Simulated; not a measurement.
# Bi$_{8}$SeS$_{11}$: geometry relaxation (part 3 of 3)

Bi$_{8}$SeS$_{11}$ (20 atoms in the cell); DFT, PBE, plane-wave PAW, default files, scalar-relativistic, no spin polarisation; cutoff 420 eV, 3×7×3 k-mesh, Fermi–Dirac smearing of 0.02 eV. The structure is a cell in which some sites were substituted by a generator. It belongs to a series of runs on one base structure; here: atom 12 (S) replaced by Se, ions relaxed.

Geometry of the input (Å; fractional positions):
```
11.3450  0.0000  0.0000
0.0000  3.9940  0.0000
0.0000  0.0000  11.1930
Bi 0.4866  0.2500  0.3251
Bi 0.0134  0.7500  0.8251
Bi 0.9866  0.2500  0.1749
Bi 0.5134  0.7500  0.6749
Bi 0.3388  0.7500  0.0320
Bi 0.1612  0.2500  0.5320
Bi 0.8388  0.7500  0.4680
Bi 0.6612  0.2500  0.9680
S  0.2845  0.2500  0.1922
S  0.2155  0.7500  0.6922
S  0.7845  0.2500  0.3078
Se 0.7155  0.7500  0.8078
S  0.5498  0.7500  0.1292
S  0.9502  0.2500  0.6292
S  0.0498  0.7500  0.3708
S  0.4502  0.2500  0.8708
S  0.3780  0.7500  0.4438
S  0.1220  0.2500  0.9438
S  0.8780  0.7500  0.0562
S  0.6220  0.2500  0.5562
```

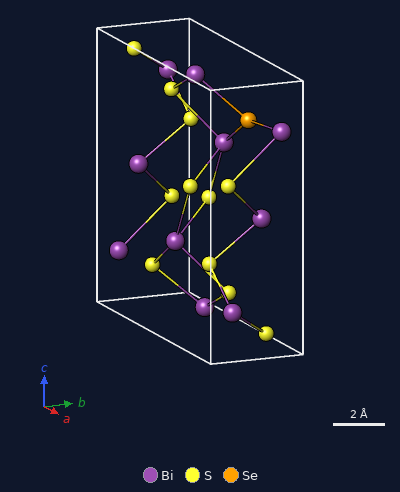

The geometry at step 4 of the log (ball-and-stick view of the cell of the calculation, seen slightly off an axis).

**What the program printed, continued**
```
  k-point 19: bands = ["-38.7494", "-38.7484", "-38.7429", "-38.7306", "-38.7298", "-14.7809", "-14.7689", "-14.7650", "-14.7622", "-14.7558", "-14.7537", "-14.7470", "-14.7407", "-14.7370", "-14.7364", "-14.7346", "-14.7339", "-14.7326", "-14.7302", "-14.7278", "-14.7254", "-14.7252", "-14.7242", "-14.7219", "-14.7214", "-14.7178", "-14.7165", "-14.7138", "-14.7128", "-14.7119", "-14.7083", "-14.7064", "-14.7053", "-14.7043", "-14.7031", "-14.7021", "-14.6965", "-14.6943", "-14.6867", "-14.6848", "-14.6785", "-14.6726", "-14.6563", "-14.6538", "-14.6341", "-4.7246", "-4.6124", "-4.4193", "-4.3616", "-4.0008", "-3.9817", "-3.9275", "-3.8508", "-3.7279", "-3.6272", "-3.5173", "-3.4805", "-2.2580", "-2.2280", "-2.0500", "-2.0082", "-1.6352", "-1.5839", "-1.5682", "-1.5314", "3.1287", "3.1606", "3.3076", "3.3672", "3.6898", "3.7534", "3.9484", "4.0130", "4.3907", "4.5584", "4.7056", "4.7632", "4.9578", "5.0278", "5.0853", "5.1784", "5.4147", "5.4753", "5.5756", "5.7075", "5.7798", "5.9350", "6.2121", "6.3124", "6.4993", "6.5625", "6.6629", "6.7172", "6.8121", "6.9709", "7.0040", "7.0574", "7.1958", "7.2474", "7.3675", "7.4095", "9.7698", "9.8341", "10.1542", "10.2202", "10.5952", "10.6870", "10.8182", "10.9510", "11.0379", "11.1005", "11.3934", "11.5242", "11.7614", "11.8681", "11.9075", "11.9544", "12.1289", "12.2084", "12.2966", "12.5332", "12.7972"]
--- Relaxed structure (6 steps of the walk, 6 accepted, 0 SCFs on fresh bases) ---
  F+E_penalty+E_count = -114571.22479153 eV   max|allowed force component| = 1.839e-2 eV/Å
  atoms:
    - { symbol: Bi, position: [0.4855562043311899, 0.25, 0.32393081065080387] }
    - { symbol: Bi, position: [0.015062036456757886, 0.7500000000000001, 0.8262383039300486] }
    - { symbol: Bi, position: [0.9887274708038648, 0.25, 0.17618735604360314] }
    - { symbol: Bi, position: [0.506019508602951, 0.7500000000000001, 0.670645120680014] }
    - { symbol: Bi, position: [0.3380247010395109, 0.7500000000000001, 0.031353992406436555] }
    - { symbol: Bi, position: [0.16147575305474898, 0.25, 0.5319766383367819] }
    - { symbol: Bi, position: [0.8387564357552919, 0.7500000000000001, 0.46876083992190354] }
    - { symbol: Bi, position: [0.6616258063887026, 0.25, 0.9720478898969329] }
    - { symbol: S, position: [0.28293558425750776, 0.25, 0.1916058841117374] }
    - { symbol: S, position: [0.2169992603752755, 0.7500000000000001, 0.6922218554195966] }
    - { symbol: S, position: [0.7854652508888835, 0.25, 0.30875698721880485] }
    - { symbol: Se, position: [0.7232065044387902, 0.7500000000000001, 0.8013928642204594] }
    - { symbol: S, position: [0.5481528723535705, 0.7500000000000001, 0.13153351802361504] }
    - { symbol: S, position: [0.9510851969899272, 0.25, 0.6303754191257712] }
    - { symbol: S, position: [0.04991686414617489, 0.7500000000000001, 0.3724103969969256] }
    - { symbol: S, position: [0.4513958884163957, 0.25, 0.8718889498086271] }
    - { symbol: S, position: [0.37475995906300574, 0.7500000000000001, 0.44174380523327345] }
    - { symbol: S, position: [0.12331607445067837, 0.25, 0.9450959956324589] }
    - { symbol: S, position: [0.8799916784934283, 0.7500000000000001, 0.05792765057881861] }
    - { symbol: S, position: [0.6175269496933434, 0.25, 0.5539057217633874] }
--- Löwdin populations: 20 sites ---
  site symbol       q [e]
     0     Bi     14.1709
     1     Bi     14.1769
     2     Bi     14.1698
     3     Bi     14.1922
     4     Bi     14.1765
     5     Bi     14.1782
     6     Bi     14.1809
     7     Bi     14.2359
     8      S      6.4551
     9      S      6.4542
    10      S      6.4515
    11     Se     16.3558
    12      S      6.4874
    13      S      6.4965
    14      S      6.4865
    15      S      6.4943
    16      S      6.4962
    17      S      6.4992
    18      S      6.5031
    19      S      6.5013
  spilling = 0.004147 (of n_electrons = 202.000000)
```

**File populations.tsv**
```
# site	symbol	l	j	q
# orbitals = lowdin
# n_electrons = 202.000000
# spilling = 0.004147
0	Bi	0_6S	-	1.955682
0	Bi	1_6P	-	2.216946
0	Bi	2_5D	-	9.998245
1	Bi	0_6S	-	1.955671
1	Bi	1_6P	-	2.223072
1	Bi	2_5D	-	9.998172
2	Bi	0_6S	-	1.955553
2	Bi	1_6P	-	2.216040
2	Bi	2_5D	-	9.998195
3	Bi	0_6S	-	1.957698
3	Bi	1_6P	-	2.236254
3	Bi	2_5D	-	9.998242
4	Bi	0_6S	-	1.951502
4	Bi	1_6P	-	2.226731
4	Bi	2_5D	-	9.998284
5	Bi	0_6S	-	1.950750
5	Bi	1_6P	-	2.229231
5	Bi	2_5D	-	9.998252
6	Bi	0_6S	-	1.949559
6	Bi	1_6P	-	2.233096
6	Bi	2_5D	-	9.998211
7	Bi	0_6S	-	1.951388
7	Bi	1_6P	-	2.286248
7	Bi	2_5D	-	9.998295
8	S	0_3S	-	1.848365
8	S	1_3P	-	4.606756
9	S	0_3S	-	1.846718
9	S	1_3P	-	4.607515
10	S	0_3S	-	1.848562
10	S	1_3P	-	4.602899
11	Se	0_4S	-	1.878195
11	Se	1_4P	-	4.477752
11	Se	2_3D	-	9.999833
12	S	0_3S	-	1.840302
12	S	1_3P	-	4.647074
13	S	0_3S	-	1.843158
13	S	1_3P	-	4.653364
14	S	0_3S	-	1.839731
14	S	1_3P	-	4.646772
15	S	0_3S	-	1.842997
15	S	1_3P	-	4.651257
16	S	0_3S	-	1.845690
16	S	1_3P	-	4.650470
17	S	0_3S	-	1.845314
17	S	1_3P	-	4.653876
18	S	0_3S	-	1.848139
18	S	1_3P	-	4.654966
19	S	0_3S	-	1.848762
19	S	1_3P	-	4.652580
```

**Trajectory as extended XYZ (Å, eV, eV/Å), 6 frames, from step=1 to step=6**
```
20
Lattice="11.3450 0.0000 0.0000 0.0000 3.9940 0.0000 0.0000 0.0000 11.1930" Properties=species:S:1:pos:R:3:forces:R:3 step=1 energy=-114571.11117
Bi    5.5210    0.9985    3.6385   -0.0101   0.0000  -0.0627
Bi    0.1515    2.9955    9.2350    0.1477   0.0000   0.0060
Bi   11.1935    0.9985    1.9580    0.0258   0.0000   0.0082
Bi    5.8240    2.9955    7.5545   -0.6458   0.0000  -0.3284
Bi    3.8432    2.9955    0.3581    0.0392   0.0000   0.0507
Bi    1.8293    0.9985    5.9546    0.0401   0.0000  -0.0044
Bi    9.5157    2.9955    5.2384    0.0115   0.0000  -0.0561
Bi    7.5018    0.9985   10.8349   -0.2752   0.0000   0.9315
S     3.2272    0.9985    2.1508   -0.0271   0.0000  -0.0080
S     2.4453    2.9955    7.7473   -0.0223   0.0000  -0.0025
S     8.8997    0.9985    3.4457    0.0026   0.0000   0.0135
Se    8.1178    2.9955    9.0422    0.8757   0.0000  -0.5991
S     6.2372    2.9955    1.4457   -0.0951   0.0000   0.0812
S    10.7803    0.9985    7.0422   -0.0181   0.0000   0.0124
S     0.5647    2.9955    4.1508   -0.0101   0.0000  -0.0013
S     5.1078    0.9985    9.7473   -0.0462   0.0000  -0.0181
S     4.2880    2.9955    4.9672   -0.0225   0.0000  -0.0370
S     1.3845    0.9985   10.5637   -0.0140   0.0000  -0.0063
S     9.9605    2.9955    0.6293    0.0168   0.0000   0.0353
S     7.0570    0.9985    6.2258    0.0271   0.0000  -0.0148
20
Lattice="11.3450 0.0000 0.0000 0.0000 3.9940 0.0000 0.0000 0.0000 11.1930" Properties=species:S:1:pos:R:3:forces:R:3 step=2 energy=-114571.13223
Bi    5.5062    0.9985    3.6257    0.0847   0.0000   0.1817
Bi    0.1942    2.9955    9.2392   -0.2690   0.0000  -0.0050
Bi   11.2057    0.9985    1.9650    0.0029   0.0000  -0.0256
Bi    5.7229    2.9955    7.5020    0.3977   0.0000   0.0752
Bi    3.8375    2.9955    0.3766   -0.1826   0.0000  -0.1901
Bi    1.8368    0.9985    5.9508   -0.1466   0.0000  -0.0541
Bi    9.5185    2.9955    5.2266   -0.0018   0.0000   0.1077
Bi    7.4726    0.9985   10.9613    0.2981   0.0000  -0.8427
S     3.2072    0.9985    2.1556   -0.0174   0.0000   0.0300
S     2.4538    2.9955    7.7376    0.1425   0.0000  -0.0266
S     8.9016    0.9985    3.4425   -0.0088   0.0000  -0.0365
Se    8.2724    2.9955    8.9249   -0.5519   0.0000   0.5975
S     6.1999    2.9955    1.5037    0.1556   0.0000  -0.0190
S    10.7838    0.9985    7.0434    0.1091   0.0000  -0.0407
S     0.5685    2.9955    4.1492    0.0235   0.0000   0.0372
S     5.1066    0.9985    9.7645    0.1129   0.0000   0.1068
S     4.2574    2.9955    4.9317   -0.0369   0.0000   0.0911
S     1.3993    0.9985   10.5730    0.0752   0.0000   0.0729
S     9.9745    2.9955    0.6391    0.0123   0.0000   0.0160
S     7.0307    0.9985    6.2175   -0.1991   0.0000  -0.0760
20
Lattice="11.3450 0.0000 0.0000 0.0000 3.9940 0.0000 0.0000 0.0000 11.1930" Properties=species:S:1:pos:R:3:forces:R:3 step=3 energy=-114571.22194
Bi    5.5014    0.9985    3.6312    0.0391   0.0000  -0.0332
Bi    0.1717    2.9955    9.2427   -0.0248   0.0000   0.0055
Bi   11.2100    0.9985    1.9752    0.0131   0.0000   0.0022
Bi    5.7567    2.9955    7.5169   -0.0172   0.0000   0.0050
Bi    3.8290    2.9955    0.3495    0.0213   0.0000  -0.0329
Bi    1.8302    0.9985    5.9522   -0.0101   0.0000  -0.0165
Bi    9.5122    2.9955    5.2483   -0.0074   0.0000  -0.0168
Bi    7.5174    0.9985   10.8944   -0.0160   0.0000  -0.0891
S     3.2094    0.9985    2.1421   -0.0153   0.0000   0.0128
S     2.4554    2.9955    7.7430    0.0280   0.0000   0.0111
S     8.9054    0.9985    3.4534   -0.0019   0.0000   0.0104
Se    8.2193    2.9955    8.9622   -0.0438   0.0000   0.0994
S     6.2128    2.9955    1.4628    0.0291   0.0000   0.0417
S    10.7874    0.9985    7.0491    0.0095   0.0000   0.0084
S     0.5611    2.9955    4.1648    0.0107   0.0000   0.0087
S     5.1323    0.9985    9.7650   -0.0031   0.0000  -0.0097
S     4.2544    2.9955    4.9489   -0.0106   0.0000   0.0120
S     1.3930    0.9985   10.5777    0.0145   0.0000  -0.0013
S     9.9801    2.9955    0.6496   -0.0048   0.0000  -0.0071
S     7.0108    0.9985    6.2010   -0.0105   0.0000  -0.0103
20
Lattice="11.3450 0.0000 0.0000 0.0000 3.9940 0.0000 0.0000 0.0000 11.1930" Properties=species:S:1:pos:R:3:forces:R:3 step=4 energy=-114571.22389
Bi    5.5075    0.9985    3.6264    0.0087   0.0000  -0.0048
Bi    0.1698    2.9955    9.2453   -0.0012   0.0000   0.0155
Bi   11.2122    0.9985    1.9744    0.0086   0.0000  -0.0179
Bi    5.7508    2.9955    7.5153   -0.0361   0.0000  -0.0368
Bi    3.8406    2.9955    0.3500   -0.0212   0.0000  -0.0011
Bi    1.8332    0.9985    5.9541    0.0032   0.0000  -0.0078
Bi    9.5149    2.9955    5.2473   -0.0012   0.0000  -0.0132
Bi    7.5030    0.9985   10.8867    0.0094   0.0000  -0.0160
S     3.2121    0.9985    2.1421   -0.0014   0.0000  -0.0010
S     2.4585    2.9955    7.7478    0.0118   0.0000  -0.0053
S     8.9078    0.9985    3.4537   -0.0002   0.0000   0.0158
Se    8.2024    2.9955    8.9750    0.0253   0.0000   0.0017
S     6.2231    2.9955    1.4709   -0.0086   0.0000   0.0083
S    10.7908    0.9985    7.0510   -0.0063   0.0000   0.0095
S     0.5656    2.9955    4.1665   -0.0037   0.0000   0.0051
S     5.1211    0.9985    9.7546    0.0059   0.0000   0.0233
S     4.2559    2.9955    4.9431   -0.0121   0.0000   0.0186
S     1.3982    0.9985   10.5766   -0.0067   0.0000   0.0021
S     9.9778    2.9955    0.6503    0.0099   0.0000  -0.0039
S     7.0048    0.9985    6.1989    0.0158   0.0000   0.0080
20
Lattice="11.3450 0.0000 0.0000 0.0000 3.9940 0.0000 0.0000 0.0000 11.1930" Properties=species:S:1:pos:R:3:forces:R:3 step=5 energy=-114571.22435
Bi    5.5066    0.9985    3.6273    0.0116   0.0000  -0.0153
Bi    0.1710    2.9955    9.2460   -0.0071   0.0000   0.0060
Bi   11.2141    0.9985    1.9731    0.0075   0.0000  -0.0101
Bi    5.7483    2.9955    7.5127   -0.0251   0.0000  -0.0257
Bi    3.8368    2.9955    0.3502   -0.0042   0.0000  -0.0019
Bi    1.8326    0.9985    5.9541    0.0009   0.0000  -0.0067
Bi    9.5155    2.9955    5.2474   -0.0004   0.0000  -0.0118
Bi    7.5047    0.9985   10.8848    0.0008   0.0000  -0.0133
S     3.2105    0.9985    2.1431   -0.0016   0.0000   0.0009
S     2.4600    2.9955    7.7474    0.0083   0.0000  -0.0012
S     8.9098    0.9985    3.4546   -0.0052   0.0000   0.0093
Se    8.2044    2.9955    8.9733    0.0112   0.0000   0.0035
S     6.2202    2.9955    1.4704   -0.0050   0.0000   0.0136
S    10.7904    0.9985    7.0527   -0.0016   0.0000   0.0068
S     0.5659    2.9955    4.1666   -0.0018   0.0000   0.0070
S     5.1212    0.9985    9.7569    0.0056   0.0000   0.0127
S     4.2529    2.9955    4.9440   -0.0023   0.0000   0.0164
S     1.3986    0.9985   10.5771   -0.0009   0.0000   0.0024
S     9.9804    2.9955    0.6488    0.0043   0.0000   0.0009
S     7.0061    0.9985    6.1995    0.0049   0.0000   0.0065
20
Lattice="11.3450 0.0000 0.0000 0.0000 3.9940 0.0000 0.0000 0.0000 11.1930" Properties=species:S:1:pos:R:3:forces:R:3 step=6 energy=-114571.22479
Bi    5.5086    0.9985    3.6258    0.0067   0.0000  -0.0184
Bi    0.1709    2.9955    9.2481   -0.0106   0.0000  -0.0054
Bi   11.2171    0.9985    1.9721    0.0057   0.0000  -0.0055
Bi    5.7408    2.9955    7.5065   -0.0068   0.0000  -0.0124
Bi    3.8349    2.9955    0.3509    0.0095   0.0000  -0.0017
Bi    1.8319    0.9985    5.9544   -0.0007   0.0000   0.0001
Bi    9.5157    2.9955    5.2468    0.0008   0.0000  -0.0001
Bi    7.5061    0.9985   10.8801   -0.0029   0.0000  -0.0117
S     3.2099    0.9985    2.1446   -0.0014   0.0000   0.0033
S     2.4619    2.9955    7.7480    0.0020   0.0000   0.0006
S     8.9111    0.9985    3.4559   -0.0057   0.0000  -0.0010
Se    8.2048    2.9955    8.9700   -0.0007   0.0000   0.0057
S     6.2188    2.9955    1.4723   -0.0028   0.0000   0.0102
S    10.7901    0.9985    7.0558    0.0037   0.0000   0.0006
S     0.5663    2.9955    4.1684   -0.0002   0.0000   0.0029
S     5.1211    0.9985    9.7591    0.0014   0.0000   0.0040
S     4.2517    2.9955    4.9444    0.0026   0.0000   0.0112
S     1.3990    0.9985   10.5785    0.0043   0.0000   0.0041
S     9.9835    2.9955    0.6484   -0.0019   0.0000   0.0058
S     7.0058    0.9985    6.1999   -0.0031   0.0000   0.0079
```

**Key numbers**

```csv
quantity,value
outcome,converged
space group (tolerance 0.01 Å),Pm (6)
electrons treated,202
free energy,−114571.2248 eV
Fermi energy,8.503 eV
gap on the k-point mesh,1.25 eV
pressure,1.41 GPa
final volume,507.18 Å³
field gradient V_zz (10²¹ V/m²),"Bi −7.26, Bi 8.21, Bi 8.14, Bi −8.17, Bi −17.86, Bi −20.32, Bi −19.68, Bi −13.74 (the first 8 of 20 sites)"
largest force (length of the vector) at the end,0.020 eV/Å
final cell,"a = 11.345 Å, b = 3.994 Å, c = 11.193 Å, α = 90.00°, β = 90.00°, γ = 90.00°"
hardware,"2 threads of Intel Xeon @ 2.50GHz (Skylake/Cascade Lake), 189 GiB of memory available, shared host"
wall time,8.7 min (CPU time 17 min)
peak memory,1.8 GiB
```

**Remarks**

Warnings of the run: the field gradients leave out spin–orbit coupling; the SCF threshold is looser than advised for the printed stress. Spin–orbit coupling is left out, which matters for Bi.
